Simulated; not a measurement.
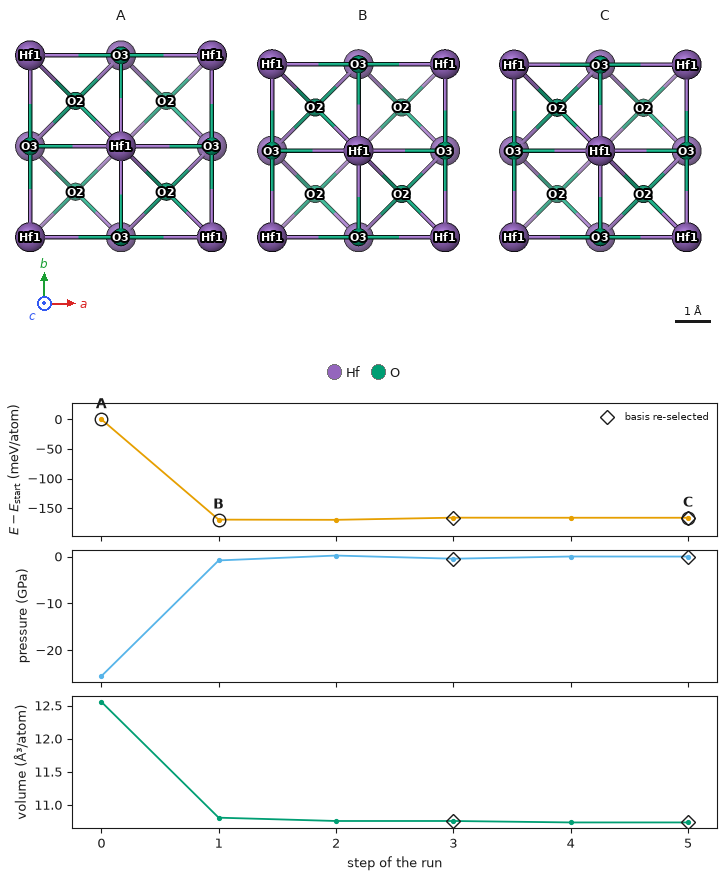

Frames of a relaxation of a crystal of HfO₂ (a generated structure, set up in F-43m) (coarse preliminary run), marked on the history of the run. A ball-and-stick model of the conventional cell (4 times the calculation's cell), seen along the c axis. Lengths and directions refer to the drawn axes.

The calculation used DFT PBE, scalar-relativistic, plane waves, PAW.

Input file:
```yaml
crystal:
  lattice:
    - [0.0, 2.66064308, 2.66064308]
    - [2.66064308, 0.0, 2.66064308]
    - [2.66064308, 2.66064308, 0.0]
  atoms:
    - { symbol: Hf, position: [0.0, 0.0, 0.0] }
    - { symbol: O, position: [0.75, 0.75, 0.75] }
    - { symbol: O, position: [0.5, 0.5, 0.5] }
basis:
  ecutwfc: 420
kpoints:
  mp_grid: { grid: [6, 6, 6] }
hamiltonian:
  xc: pbe
scf:
  occupations: { method: gaussian, width: 0.1 }
  lower_state_search: "off"
output:
  forces: true
  stress: true
  eigenvalues: true
relax:
  adjacent_minimum: "off"
  f_tol: 0.04
  max_steps: 70
  cell: { stress_tol: 0.4 }
```

Launched with:
```bash
dft run input.yaml --threads 1 --pin off --max-ram 2560MiB --backend cpu --events-out ev --progress --plain --runs-dir out
```

> What happens along the run?

No atom moves by more than 0.005 Å relative to the cell. Cell: a = b = c 5.321 → 5.051 Å (−5.1 %). Volume −14.5 %. Among the contacts that change: Hf1–O3 2.661 → 2.525 Å, Hf1–O2 2.304 → 2.187 Å. The space group stays F-43m (No. 216). Over 3 accepted moves (5 points after the start) the energy falls by 166 meV per atom. All forces vanish by symmetry, so only the cell relaxes. Pressure: −25.52 GPa at the start and 0.00 GPa at the end. The SCF was repeated twice at an unchanged geometry on a basis and grid sized afresh for the cell, which shifted the energy by 3.6 meV per atom at most. Energy changes below include the shifts from bases selected anew. From step 0 to 1: volume −13.9 %, energy −169 meV per atom. From step 1 to 5: volume −0.7 %, energy +3.2 meV per atom.

| step | E − E(0), meV/atom | pressure, GPa | volume, Å³/atom | note |
| --- | --- | --- | --- | --- |
| 0 | 0.00 | -25.52 | 12.556 |  |
| 1 | -169.33 | -0.82 | 10.808 |  |
| 2 | -169.66 | 0.22 | 10.758 |  |
| 3 | -166.02 | -0.46 | 10.758 | same geometry, new basis |
| 4 | -166.15 | 0.01 | 10.736 |  |
| 5 | -166.15 | 0.00 | 10.736 | same geometry, new basis |

The PBE cell relaxation behind this (3 atoms in its input) took 38 s on one thread of Intel Xeon at 2.5 GHz (Skylake/Cascade Lake), with a peak memory of 0.34 GiB. The host was shared with other jobs. The program was a development build.
